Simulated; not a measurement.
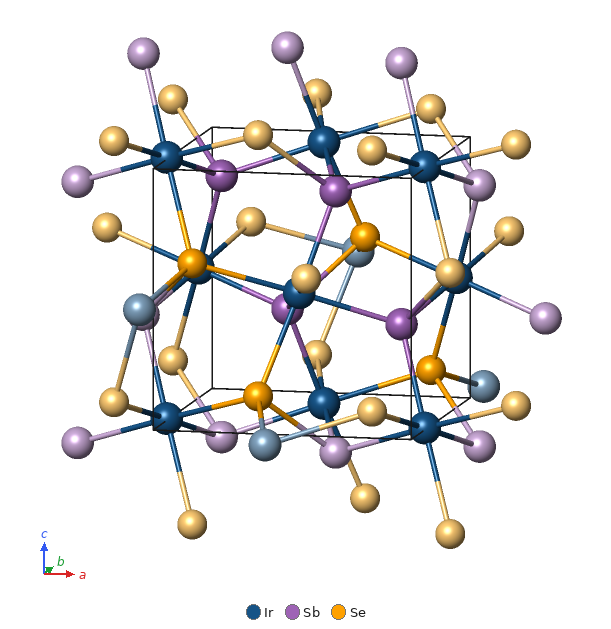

The structure above is drawn in ball-and-stick style and viewed slightly off an axis. The frame is the simulation cell; atoms at its boundary are shown with their periodic copies. Periodic images bonded to atoms of the box are shown as well, in fainter colours.

```
CELL_PARAMETERS angstrom
6.22154 0.00000 0.00000
0.00000 6.22154 0.00000
0.00000 0.00000 6.22154
ATOMIC_POSITIONS crystal
Ir 0.99330 0.26120 0.00220
Ir 0.00670 0.73880 0.50220
Ir 0.50670 0.26120 0.50220
Ir 0.49330 0.73880 0.00220
Sb 0.37760 0.62760 0.37760
Sb 0.62240 0.37240 0.87760
Sb 0.12240 0.62760 0.87760
Sb 0.87760 0.37240 0.37760
Se 0.62240 0.87240 0.62240
Se 0.37760 0.12760 0.12240
Se 0.87760 0.87240 0.12240
Se 0.12240 0.12760 0.62240
```

Level of theory and settings: DFT, PAW plane waves, r2SCAN, a kinetic-energy cutoff of 500 eV, the zone sampled with 4×4×4 points, Fermi-Dirac smearing of 0.042 eV, no spin polarisation.

Q: State the Bader charges by element.

A: Sb +0.87 e; Ir -0.44 e; Se -0.42 e.

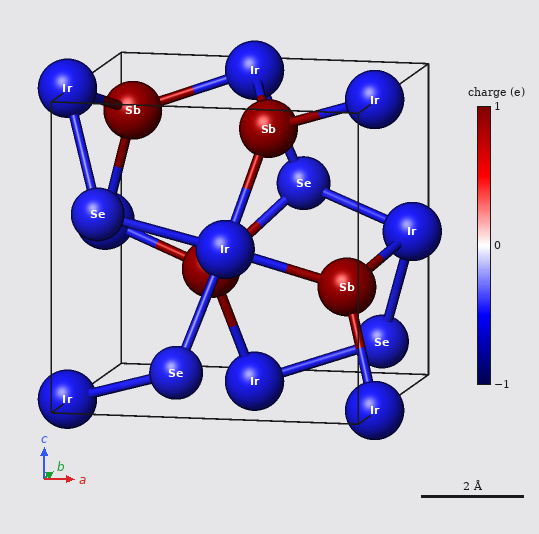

The atoms coloured by those charges.

Note that this is a generated cell, made by putting these elements into a known structure type (the compound may or may not exist in this form), and that it hasn't been relaxed. The program was used for an electronic-structure calculation on it.

At this level of theory the cell isn't at rest (force components up to 1.8 eV/Å), so its distances can differ from those at equilibrium, the more so the softer the solid.

The run behind this (12 atoms in its input) took 5.8 min (wall time) on one thread of Intel Xeon Platinum 8488C (Sapphire Rapids). Launch command: `dft run input.yaml --threads 1 --pin off --max-ram 2560MiB --backend cpu --events-out ev --progress --plain --runs-dir out`. The host was shared, so the time is rough. The program was a development build.
